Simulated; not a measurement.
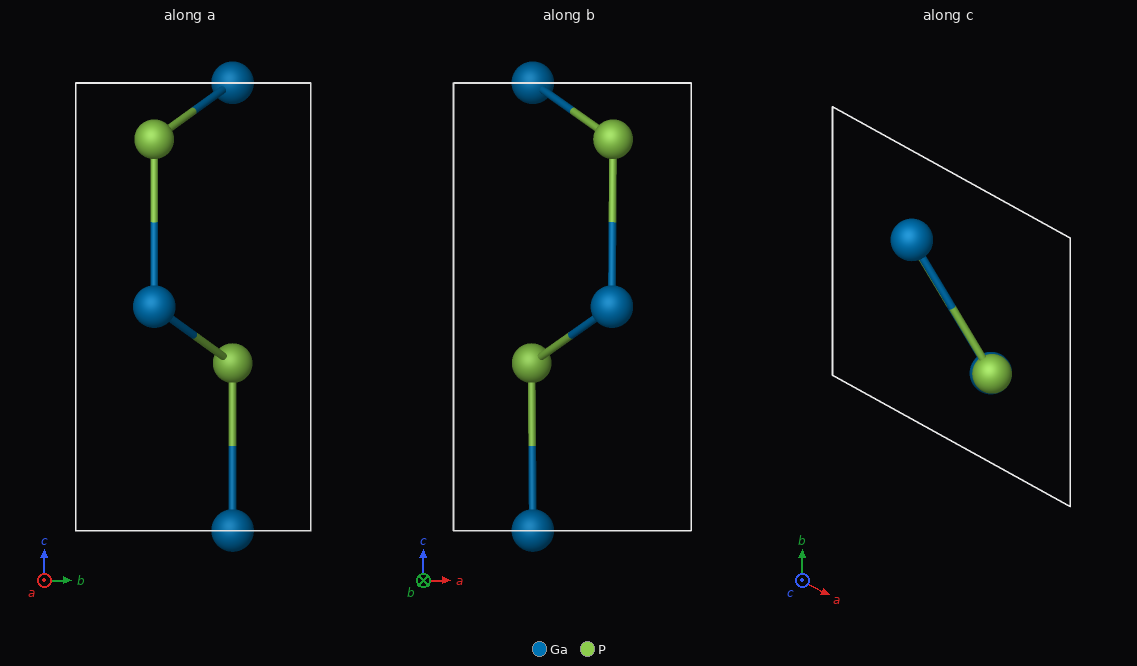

We look at a ball-and-stick model of the crystal along the a axis, along the b axis and along the c axis. Atoms at the boundary of the unit cell (the box) are drawn once for each face, edge or corner they touch.

Lattice parameters: a = 3.8424 Å, b = 3.8006 Å, c = 6.3370 Å, α = 90.000°, β = 90.000°, γ = 118.922°.

**Write down what is shown as a CIF in P1 with every atom of the cell, with free fractional coordinates to two decimals.**

```cif
data_structure
_symmetry_space_group_name_H-M 'P 1'
_symmetry_Int_Tables_number 1
_cell_length_a 3.8424
_cell_length_b 3.8006
_cell_length_c 6.3370
_cell_angle_alpha 90.000
_cell_angle_beta 90.000
_cell_angle_gamma 118.922
_cell_volume 81.00
loop_
_atom_site_label
_atom_site_type_symbol
_atom_site_fract_x
_atom_site_fract_y
_atom_site_fract_z
_atom_site_occupancy
Ga1 Ga 0.33 0.67 0.00 1
Ga2 Ga 0.67 0.33 0.50 1
P1 P 0.33 0.67 0.37 1
P2 P 0.67 0.33 0.87 1
```

Starting structure: a structure type filled with these elements by a generator (whether the compound takes this form wasn't checked). The cell was then strained or its atoms displaced on purpose. It was the input of a calculation with the program.

Timing: the r2SCAN single point behind this (4 atoms in its input) needed 23 s of wall time on 4 threads of Intel Xeon at 2.7 GHz, with a peak memory of 0.84 GiB. The command was `dft run input.yaml --threads 4 --pin off --max-ram 4608MiB --backend cpu --events-out ev --progress --plain --runs-dir out`. The host was shared, and the program was a development build.
